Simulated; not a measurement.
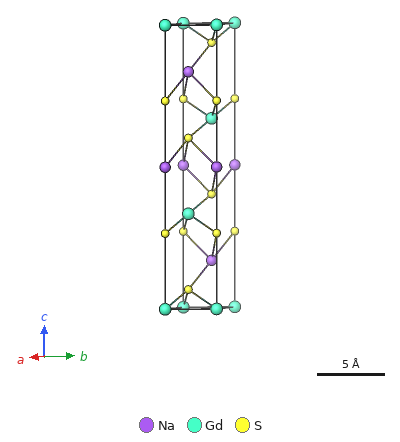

The structure as given in the input (ball-and-stick view of the cell 3 times as large as that of the calculation, set on its symmetry axes, seen at an oblique angle). An atom can appear more than once, as a periodic image. Near neighbours in the periodic cell (some may lie outside the picture): Na has 6 S at 3.10 Å; Gd has 6 S at 2.66 Å; S has 3 Gd at 2.66 Å and 3 Na at 3.10 Å.

## Run report: NaGdS$_{2}$, geometry relaxation (part 1 of 2)

The run: geometry relaxation of NaGdS$_{2}$ (R-3m, 4 atoms in the cell). Method and program: DFT PBEsol+U, scalar-relativistic, plane waves, PAW, Ueff = 4 eV on Gd f, spin-polarised.

The structure was built on a prototype by a generator; it need not be a known phase. Figures and captions count atoms from 1; the log counts them from 0 in places.

### Input
```yaml
crystal:
  lattice:
    - [1.95208531, 1.12703698, 7.08681458]
    - [-1.95208531, 1.12703698, 7.08681458]
    - [0.0, -2.25407396, 7.08681458]
  atoms:
    - { symbol: Na, position: [0.5, 0.5, 0.5] }
    - { symbol: Gd, position: [0.0, 0.0, 0.0], spin: 7.62 }
    - { symbol: S, position: [0.2667, 0.2667, 0.2667] }
    - { symbol: S, position: [0.7333, 0.7333, 0.7333] }
basis:
  ecutwfc: 420
kpoints:
  mp_grid: { grid: [6, 6, 6] }
hamiltonian:
  xc: pbesol
  hubbard: { sites: [{ species: Gd, l: f, u_eff: 4.0 }] }
scf:
  occupations: { method: gaussian, width: 0.1 }
output:
  forces: true
  stress: true
  eigenvalues: true
  populations: true
  hubbard: { sites: [{ species: Gd, l: f }] }
magnetization:
  spin_polarized: true
relax:
  adjacent_minimum: "off"
  f_tol: 0.05
  max_steps: 80
  cell: { stress_tol: 0.5 }
```

Machine: 8 threads of Arm Neoverse V1, 24 GiB of memory available, shared host.

Launch command:
```bash
dft run input.yaml --threads 8 --pin off --max-ram 14336MiB --backend cpu --events-out ev --progress --plain --runs-dir out
```

### Log
```
basis.fft_grid_basis auto: the FFT boxes are laid along the combinations [[1, 0, -1], [0, 1, -1], [0, 0, 1]] of the cell's own vectors, 3.904, 3.904 and 7.437 Å long. The dense box has 27×27×50 points. Along the cell's own vectors, as sized, it would have 50×50×50, 3.43 times as many. Of the 12 symmetry operations that the crystal satisfies within crystal.symmetry.tolerance (time reversal apart; of a slab, those that keep its plane) the dense box along the cell's own vectors carries 12, and the one as laid loses 8 of those. basis.fft_grid_basis: typed keeps the cell's own vectors: state it where this run's energies or levels are differenced outside the engine with another run's, or held beside a run that keeps those vectors.
Na: projections on atomic orbitals take those of the free atom [He] 2s2 2p6 3s1, of charge +0.00 (hamiltonian.pseudopotentials.projection_atoms); the dataset's partial waves leave at most 1.8e-8 of an orbital's norm unspanned inside its sphere
Gd: projections on atomic orbitals take those of the free atom [Kr 4d10] 4f7 5s2 5p6 5d1 6s2, of charge +0.00 (hamiltonian.pseudopotentials.projection_atoms); the dataset's partial waves leave at most 2.5e-4 of an orbital's norm unspanned inside its sphere
S: projections on atomic orbitals take those of the free atom [Ne] 3s2 3p4, of charge +0.00 (hamiltonian.pseudopotentials.projection_atoms); the dataset's partial waves leave at most 1.6e-7 of an orbital's norm unspanned inside its sphere
Engine: dft, aarch64-unknown-linux-gnu
Pseudopotentials: kind: paw
Pseudopotential: Na, paw, valence charge 9, recommended cutoff 420 eV (normal), Na.paw
Pseudopotential: Gd, paw, valence charge 18, recommended cutoff 420 eV (normal), Gd.paw
Pseudopotential: S, paw, valence charge 6, recommended cutoff 420 eV (normal), S.paw
Functional definition: PBEsol
  exchange = pbesol_x
  correlation = pbesol_c
Crystal: 4 atoms, lattice volume = 93.549 Å³
Basis set: ecut = 420 eV, 1841 PW (Γ), FFT grids on a1−a3, a2−a3, a3, exchange–correlation on 54×54×100 points (8 copies of the dense FFT grid, shifted against one another)
Bands: 28, of which v1, the nominal top of the filled ones, is band 20 counted from 1 (19 counted from 0)
Symmetry: 12 space group operations
Space group: R-3m (ITA 166), of the structure as read, at distance tolerance 4.5e-5 Å
Magnetic group: BNS 166.97 (UNI 1327), of the structure as read, at distance tolerance 4.5e-5 Å
k-points: 32 of 216
Non-local potential: Na, projectors of the file, l = 0: 3, l = 1: 2, l = 2: 1
Non-local potential: Gd, projectors of the file, l = 0: 3, l = 1: 2, l = 2: 2, l = 3: 3
Non-local potential: S, projectors of the file, l = 0: 2, l = 1: 2, l = 2: 2
PAW form: soft (Blöchl's): semilocal exchange-correlation on the pseudo side does not see the compensation charge
PAW frozen core: Na, regenerated for the run's functional, and the local potential with it (the file was generated under x = pbe(κ = 0.804, μ = 0.2195149727645171), c = pbe(β = 0.06672455060314922))
PAW frozen core: Gd, regenerated for the run's functional, and the local potential with it (the file was generated under x = pbe(κ = 0.804, μ = 0.2195149727645171), c = pbe(β = 0.06672455060314922))
PAW frozen core: S, regenerated for the run's functional, and the local potential with it (the file was generated under x = pbe(κ = 0.804, μ = 0.2195149727645171), c = pbe(β = 0.06672455060314922))
PAW one-centre angular grid: Na, 110 points (default); XC on 64 Gauss nodes
PAW one-centre angular grid: Gd, 590 points (default); XC on 64 Gauss nodes
PAW one-centre angular grid: S, 110 points (default); XC on 64 Gauss nodes
Initial density: superposition of atomic densities (chi_scale 0.1, normalization cell, long waves kept (reshape's long-wave potential 0.03 eV rms))
Starting moments: Σ|m| = 7.62 μB on 1 of 4 sites
Initial wavefunctions: pseudopotential atomic-orbital guess
Functional: x = pbesol(κ = 0.804, μ = 0.12345679012345678), c = pbesol(β = 0.046)
SCF iter   1: F=—  HF=-12480.735425 eV  |F-HF|=—  |Δ(HF+E_count)|=         —  Δρ=2.61e-2 (↑2.61e-2 ↓2.43e-2)  dr2=2.84e0  dr2_m=2.48e-1  M=7.000 μB ∫|m|=7.035 μB  β_m=0.30  ethr=3.10e-3  ⟨swp⟩=5.5  Hψ=8072  notcnv=0
Mixer restart at iter 1: flushing history
preconditioner: auto → Resta (q_TF=auto, 2.358 Å⁻¹)  ε∞=5.8  [insulator: Δε(μ)=1.220 eV  Ē_g=8.442 eV  σ=0.100 eV  W_gap=1.00  n_scr=22 (ndim 8)  ℏωp=18.4 eV  f_vac=0.000  D(μ)=0.00/eV (n_scr^D=0)  ε∞_Penn≈5.8]
spin=Collinear: Resta preconditioning applied to the charge; magnetization (m = ρ↑ − ρ↓) channel mixes plain (no charge-response kernel on spin).
SCF iter   2: F=—  HF=-12480.358963 eV  |F-HF|=—  |Δ(HF+E_count)|=   3.76e-1  Δρ=1.97e-2 (↑1.62e-2 ↓1.97e-2)  dr2=1.02e0  dr2_m=1.52e-1  M=7.000 μB ∫|m|=7.053 μB  β_m=0.56  ethr=3.10e-3  ⟨swp⟩=2.8  Hψ=2904  notcnv=0  defer=105
SCF iter   3: F=—  HF=-12480.517267 eV  |F-HF|=—  |Δ(HF+E_count)|=   1.58e-1  Δρ=6.94e-3 (↑6.17e-3 ↓6.94e-3)  dr2=4.40e-2  dr2_m=2.76e-2  M=7.000 μB ∫|m|=7.090 μB  β_m=0.63  ethr=2.62e-3  ⟨swp⟩=2.8  Hψ=3319  notcnv=0  defer=105
SCF iter   4: F=—  HF=-12480.598895 eV  |F-HF|=—  |Δ(HF+E_count)|=   8.16e-2  Δρ=2.40e-3 (↑1.56e-3 ↓2.40e-3)  dr2=1.65e-2  dr2_m=2.65e-4  M=7.000 μB ∫|m|=7.113 μB  β_m=0.67  ethr=1.13e-4  ⟨swp⟩=2.5  Hψ=3516  notcnv=0  defer=105
SCF iter   5: F=—  HF=-12480.604699 eV  |F-HF|=—  |Δ(HF+E_count)|=   5.80e-3  Δρ=8.26e-4 (↑5.17e-4 ↓8.26e-4)  dr2=2.02e-3  dr2_m=4.27e-5  M=7.000 μB ∫|m|=7.122 μB  β_m=0.81  ethr=4.23e-5  ⟨swp⟩=2.3  Hψ=2930  notcnv=0  defer=105
SCF iter   6: F=—  HF=-12480.605556 eV  |F-HF|=—  |Δ(HF+E_count)|=   8.57e-4  Δρ=1.57e-4 (↑1.36e-4 ↓1.57e-4)  dr2=1.35e-4  dr2_m=2.82e-6  M=7.000 μB ∫|m|=7.126 μB  β_m=0.90  ethr=5.19e-6  ⟨swp⟩=2.0  Hψ=2950  notcnv=0  defer=105
SCF iter   7: F=—  HF=-12480.605716 eV  |F-HF|=—  |Δ(HF+E_count)|=   1.59e-4  Δρ=5.65e-5 (↑4.94e-5 ↓5.65e-5)  dr2=3.02e-5  dr2_m=7.54e-8  M=7.000 μB ∫|m|=7.126 μB  β_m=0.95  ethr=3.45e-7  ⟨swp⟩=2.0  Hψ=2965  notcnv=0  defer=105
SCF iter   8: F=—  HF=-12480.605732 eV  |F-HF|=—  |Δ(HF+E_count)|=   1.65e-5  Δρ=1.91e-5 (↑1.91e-5 ↓1.64e-5)  dr2=1.72e-6  dr2_m=1.31e-8  M=7.000 μB ∫|m|=7.126 μB  β_m=0.98  ethr=7.74e-8  ⟨swp⟩=2.0  Hψ=2176  notcnv=0  defer=105
SCF iter   9: F=—  HF=-12480.605733 eV  |F-HF|=—  |Δ(HF+E_count)|=   8.53e-7  Δρ=1.11e-5 (↑8.96e-6 ↓1.11e-5)  dr2=3.69e-7  dr2_m=1.12e-8  M=7.000 μB ∫|m|=7.126 μB  β_m=0.89  ethr=4.42e-9  ⟨swp⟩=2.0  Hψ=3040  notcnv=0  defer=105
SCF iter  10: F=-12480.605733 eV  HF=-12480.605733 eV  |F-HF|=6.04e-9  |Δ(HF+E_count)|=   2.21e-8  Δρ=2.27e-6 (↑2.06e-6 ↓2.27e-6)  dr2=2.24e-8  dr2_m=8.99e-11  M=7.000 μB ∫|m|=7.126 μB  ethr=2.56e-10  ⟨swp⟩=10.1  Hψ=8832  notcnv=0
SCF 1 converged in 10 iterations: F = -12480.605733 eV  dr2 = 2.24e-8
  greatest PAW one-centre occupation: 0.999 electrons in one spin orbital (limit 2), on the Na atom at site 0 (counted from 0), in its partial waves of l = 0
relax step   1: F+E_penalty+E_count = -12480.60573280 eV  Δ(F+E_penalty+E_count) = +0.000e0 eV  max|allowed force component| = 1.427e0 eV/Å  Δτ_max = 0.0000 Å  P = +3.789 GPa  Ω = 93.549 Å³  (10 SCF iters, dr2 threshold 1.00e-7 eV, accepted)
Crystal: 4 atoms, lattice volume = 97.221 Å³
Basis set: ecut = 420 eV, 1943 PW (Γ), FFT grids on a1−a3, a2−a3, a3, exchange–correlation on 54×54×100 points (8 copies of the dense FFT grid, shifted against one another)
Initial density: handed on by an earlier stage of this run
Starting moments: Σ|m| = 7.62 μB on 1 of 4 sites; this step starts from the density that it was given
Initial wavefunctions: those handed on with the density
iter 1 solved again at ethr=3.12e-4 eV; its pass at ethr=3.10e-3 eV (dr2=1.22e-1 eV) is discarded
SCF iter   1: F=—  HF=-12480.833797 eV  |F-HF|=—  |Δ(HF+E_count)|=         —  Δρ=5.42e-3 (↑4.73e-3 ↓5.42e-3)  dr2=1.23e-1  dr2_m=1.61e-2  M=7.000 μB ∫|m|=7.127 μB  β_m=0.30  ethr=3.12e-4  ⟨swp⟩=1.0  Hψ=11441  notcnv=0
preconditioner: auto → Resta (q_TF=auto, 2.343 Å⁻¹)  ε∞=4.4  [insulator: Δε(μ)=1.879 eV  Ē_g=10.339 eV  σ=0.100 eV  W_gap=1.00  n_scr=22 (ndim 8)  ℏωp=19.2 eV  f_vac=0.036  D(μ)=0.00/eV (n_scr^D=0)  ε∞_Penn≈4.4]
spin=Collinear: Resta preconditioning applied to the charge; magnetization (m = ρ↑ − ρ↓) channel mixes plain (no charge-response kernel on spin).
SCF iter   2: F=—  HF=-12480.824068 eV  |F-HF|=—  |Δ(HF+E_count)|=   9.73e-3  Δρ=3.95e-3 (↑3.31e-3 ↓3.95e-3)  dr2=4.99e-2  dr2_m=8.54e-3  M=7.000 μB ∫|m|=7.136 μB  β_m=0.59  ethr=3.12e-4  ⟨swp⟩=1.4  Hψ=1876  notcnv=0
SCF iter   3: F=—  HF=-12480.820078 eV  |F-HF|=—  |Δ(HF+E_count)|=   3.99e-3  Δρ=7.23e-4 (↑7.23e-4 ↓6.46e-4)  dr2=1.03e-3  dr2_m=2.68e-4  M=7.000 μB ∫|m|=7.158 μB  β_m=0.65  ethr=1.28e-4  ⟨swp⟩=2.0  Hψ=2667  notcnv=0
SCF iter   4: F=—  HF=-12480.820300 eV  |F-HF|=—  |Δ(HF+E_count)|=   2.21e-4  Δρ=2.21e-4 (↑2.17e-4 ↓2.21e-4)  dr2=1.51e-4  dr2_m=9.79e-6  M=7.000 μB ∫|m|=7.164 μB  β_m=0.59  ethr=2.63e-6  ⟨swp⟩=2.0  Hψ=3277  notcnv=0  defer=3
SCF iter   5: F=—  HF=-12480.820275 eV  |F-HF|=—  |Δ(HF+E_count)|=   2.48e-5  Δρ=9.74e-5 (↑9.24e-5 ↓9.74e-5)  dr2=2.69e-5  dr2_m=1.74e-6  M=7.000 μB ∫|m|=7.166 μB  β_m=0.80  ethr=3.86e-7  ⟨swp⟩=2.1  Hψ=2769  notcnv=0  defer=3
SCF iter   6: F=—  HF=-12480.820295 eV  |F-HF|=—  |Δ(HF+E_count)|=   2.01e-5  Δρ=2.11e-5 (↑1.85e-5 ↓2.11e-5)  dr2=9.68e-7  dr2_m=1.36e-7  M=7.000 μB ∫|m|=7.168 μB  β_m=0.90  ethr=6.90e-8  ⟨swp⟩=2.0  Hψ=2212  notcnv=0  defer=3
iter 7 did not close the SCF: its close was put off until two iterations running show no level that it waits for move by more than its bar (scf_convergence_deferred on its scf_iter line)
SCF iter   7: F=-12480.820296 eV  HF=-12480.820296 eV  |F-HF|=7.12e-8  |Δ(HF+E_count)|=   1.17e-6  Δρ=4.65e-6 (↑3.92e-6 ↓4.65e-6)  dr2=8.70e-8  dr2_m=1.19e-9  M=7.000 μB ∫|m|=7.168 μB  β_m=0.95  ethr=1.03e-9  ⟨swp⟩=6.5  Hψ=9382  notcnv=0
iter 8 did not close the SCF: its close was put off until two iterations running show no level that it waits for move by more than its bar (scf_convergence_deferred on its scf_iter line)
SCF iter   8: F=-12480.820296 eV  HF=-12480.820296 eV  |F-HF|=1.46e-9  |Δ(HF+E_count)|=   9.08e-8  Δρ=1.15e-6 (↑1.15e-6 ↓9.92e-7)  dr2=4.83e-9  dr2_m=1.36e-10  M=7.000 μB ∫|m|=7.168 μB  β_m=0.97  ethr=2.23e-10  ⟨swp⟩=2.1  Hψ=5444  notcnv=0
SCF iter   9: F=-12480.820296 eV  HF=-12480.820296 eV  |F-HF|=4.67e-10  |Δ(HF+E_count)|=   2.74e-9  Δρ=5.09e-7 (↑4.95e-7 ↓5.09e-7)  dr2=7.24e-10  dr2_m=6.93e-12  M=7.000 μB ∫|m|=7.168 μB  ethr=1.24e-11  ⟨swp⟩=1.0  Hψ=5051  notcnv=0
SCF 2 converged in 9 iterations: F = -12480.820296 eV  dr2 = 7.24e-10
relax step   2: F+E_penalty+E_count = -12480.82029625 eV  Δ(F+E_penalty+E_count) = -2.146e-1 eV  max|allowed force component| = 4.106e-1 eV/Å  Δτ_max = 0.1927 Å  P = -3.347 GPa  Ω = 97.221 Å³  energy of the carried Pulay correction = -3.058e-4 eV  (9 SCF iters, dr2 threshold 4.00e-7 eV, accepted)
Crystal: 4 atoms, lattice volume = 93.978 Å³
iter 1 solved again at ethr=1.18e-5 eV; its pass at ethr=3.10e-3 eV (dr2=4.60e-3 eV) is discarded
SCF iter   1: F=—  HF=-12480.893811 eV  |F-HF|=—  |Δ(HF+E_count)|=         —  Δρ=7.02e-3 (↑6.23e-3 ↓7.02e-3)  dr2=4.54e-3  dr2_m=3.68e-2  M=7.000 μB ∫|m|=7.163 μB  β_m=0.30  ethr=1.18e-5  ⟨swp⟩=2.5  Hψ=12501  notcnv=0
preconditioner: auto → Resta (q_TF=auto, 2.356 Å⁻¹)  ε∞=3.4  [insulator: Δε(μ)=1.876 eV  Ē_g=14.523 eV  σ=0.100 eV  W_gap=1.00  n_scr=22 (ndim 8)  ℏωp=22.7 eV  f_vac=0.016  D(μ)=0.00/eV (n_scr^D=0)  ε∞_Penn≈3.4]
spin=Collinear: Resta preconditioning applied to the charge; magnetization (m = ρ↑ − ρ↓) channel mixes plain (no charge-response kernel on spin).
SCF iter   2: F=—  HF=-12480.902421 eV  |F-HF|=—  |Δ(HF+E_count)|=   8.61e-3  Δρ=5.06e-3 (↑4.53e-3 ↓5.06e-3)  dr2=2.43e-3  dr2_m=1.92e-2  M=7.000 μB ∫|m|=7.160 μB  β_m=0.65  ethr=1.16e-5  ⟨swp⟩=2.0  Hψ=2166  notcnv=0
SCF iter   3: F=—  HF=-12480.912841 eV  |F-HF|=—  |Δ(HF+E_count)|=   1.04e-2  Δρ=1.97e-4 (↑1.97e-4 ↓1.62e-4)  dr2=1.19e-4  dr2_m=1.27e-5  M=7.000 μB ∫|m|=7.151 μB  β_m=0.82  ethr=6.23e-6  ⟨swp⟩=2.2  Hψ=2987  notcnv=0
SCF iter   4: F=—  HF=-12480.912875 eV  |F-HF|=—  |Δ(HF+E_count)|=   3.40e-5  Δρ=6.69e-5 (↑6.33e-5 ↓6.69e-5)  dr2=2.87e-5  dr2_m=8.07e-7  M=7.000 μB ∫|m|=7.149 μB  β_m=0.80  ethr=3.06e-7  ⟨swp⟩=2.0  Hψ=2710  notcnv=0
SCF iter   5: F=—  HF=-12480.912874 eV  |F-HF|=—  |Δ(HF+E_count)|=   9.97e-7  Δρ=3.70e-5 (↑3.70e-5 ↓2.13e-5)  dr2=3.78e-6  dr2_m=2.70e-7  M=7.000 μB ∫|m|=7.149 μB  β_m=0.84  ethr=7.37e-8  ⟨swp⟩=2.0  Hψ=2798  notcnv=0
SCF iter   6: F=—  HF=-12480.912874 eV  |F-HF|=—  |Δ(HF+E_count)|=   6.35e-7  Δρ=1.52e-5 (↑1.52e-5 ↓1.22e-5)  dr2=9.03e-7  dr2_m=2.08e-8  M=7.000 μB ∫|m|=7.149 μB  β_m=0.77  ethr=9.70e-9  ⟨swp⟩=2.0  Hψ=2992  notcnv=0
SCF iter   7: F=-12480.912874 eV  HF=-12480.912874 eV  |F-HF|=2.65e-8  |Δ(HF+E_count)|=   3.70e-8  Δρ=3.44e-6 (↑3.42e-6 ↓3.44e-6)  dr2=6.48e-8  dr2_m=4.23e-10  M=7.000 μB ∫|m|=7.148 μB  ethr=1.03e-9  ⟨swp⟩=8.2  Hψ=9842  notcnv=0
SCF 3 converged in 7 iterations: F = -12480.912874 eV  dr2 = 6.48e-8
relax step   3: F+E_penalty+E_count = -12480.91287441 eV  Δ(F+E_penalty+E_count) = -9.258e-2 eV  max|allowed force component| = 6.936e-2 eV/Å  Δτ_max = 0.0237 Å  P = -1.409 GPa  Ω = 93.978 Å³  energy of the carried Pulay correction = -3.632e-5 eV  (7 SCF iters, dr2 threshold 4.00e-7 eV, accepted)
Crystal: 4 atoms, lattice volume = 90.451 Å³
Basis set: ecut = 420 eV, 1781 PW (Γ), FFT grids on a1−a3, a2−a3, a3, exchange–correlation on 54×54×100 points (8 copies of the dense FFT grid, shifted against one another)
iter 1 solved again at ethr=8.85e-6 eV; its pass at ethr=3.10e-3 eV (dr2=3.45e-3 eV) is discarded
SCF iter   1: F=—  HF=-12480.925493 eV  |F-HF|=—  |Δ(HF+E_count)|=         —  Δρ=4.60e-3 (↑3.75e-3 ↓4.60e-3)  dr2=3.42e-3  dr2_m=1.39e-2  M=7.000 μB ∫|m|=7.161 μB  β_m=0.30  ethr=8.85e-6  ⟨swp⟩=1.5  Hψ=11333  notcnv=0
preconditioner: auto → Resta (q_TF=auto, 2.371 Å⁻¹)  ε∞=3.5  [insulator: Δε(μ)=1.804 eV  Ē_g=14.569 eV  σ=0.100 eV  W_gap=1.00  n_scr=22 (ndim 8)  ℏωp=23.1 eV  f_vac=0.005  D(μ)=0.00/eV (n_scr^D=0)  ε∞_Penn≈3.5]
spin=Collinear: Resta preconditioning applied to the charge; magnetization (m = ρ↑ − ρ↓) channel mixes plain (no charge-response kernel on spin).
SCF iter   2: F=—  HF=-12480.927870 eV  |F-HF|=—  |Δ(HF+E_count)|=   2.38e-3  Δρ=3.31e-3 (↑2.81e-3 ↓3.31e-3)  dr2=1.19e-3  dr2_m=7.54e-3  M=7.000 μB ∫|m|=7.159 μB  β_m=0.65  ethr=8.77e-6  ⟨swp⟩=2.3  Hψ=2703  notcnv=0
SCF iter   3: F=—  HF=-12480.931268 eV  |F-HF|=—  |Δ(HF+E_count)|=   3.40e-3  Δρ=2.46e-4 (↑1.50e-4 ↓2.46e-4)  dr2=2.11e-5  dr2_m=2.96e-5  M=7.000 μB ∫|m|=7.150 μB  β_m=0.65  ethr=3.06e-6  ⟨swp⟩=2.0  Hψ=3093  notcnv=0
SCF iter   4: F=—  HF=-12480.931284 eV  |F-HF|=—  |Δ(HF+E_count)|=   1.63e-5  Δρ=7.59e-5 (↑7.59e-5 ↓5.73e-5)  dr2=8.64e-6  dr2_m=1.91e-6  M=7.000 μB ∫|m|=7.149 μB  β_m=0.64  ethr=5.40e-8  ⟨swp⟩=2.7  Hψ=3652  notcnv=0
SCF iter   5: F=—  HF=-12480.931286 eV  |F-HF|=—  |Δ(HF+E_count)|=   1.17e-6  Δρ=2.54e-5 (↑2.54e-5 ↓2.41e-5)  dr2=1.10e-6  dr2_m=3.03e-7  M=7.000 μB ∫|m|=7.148 μB  β_m=0.78  ethr=2.22e-8  ⟨swp⟩=2.2  Hψ=2729  notcnv=0
SCF iter   6: F=-12480.931286 eV  HF=-12480.931286 eV  |F-HF|=6.90e-8  |Δ(HF+E_count)|=   7.77e-7  Δρ=7.16e-6 (↑5.46e-6 ↓7.16e-6)  dr2=1.16e-7  dr2_m=1.42e-8  M=7.000 μB ∫|m|=7.148 μB  ethr=1.03e-9  ⟨swp⟩=6.0  Hψ=10223  notcnv=0
SCF 4 converged in 6 iterations: F = -12480.931286 eV  dr2 = 1.16e-7
relax step   4: F+E_penalty+E_count = -12480.93128650 eV  Δ(F+E_penalty+E_count) = -1.841e-2 eV  max|allowed force component| = 6.605e-2 eV/Å  Δτ_max = 0.0332 Å  P = +0.191 GPa  Ω = 90.451 Å³  energy of the carried Pulay correction = +2.675e-4 eV  (6 SCF iters, dr2 threshold 4.00e-7 eV, accepted)
Crystal: 4 atoms, lattice volume = 90.464 Å³
iter 1 solved again at ethr=1.49e-7 eV; its pass at ethr=3.10e-3 eV (dr2=5.82e-5 eV) is discarded
```

Cost: the PBEsol+U cell relaxation behind this (4 atoms in its input) took 11 s on 8 threads of Arm Neoverse V1. The machine was shared with other jobs. The program was a development build.
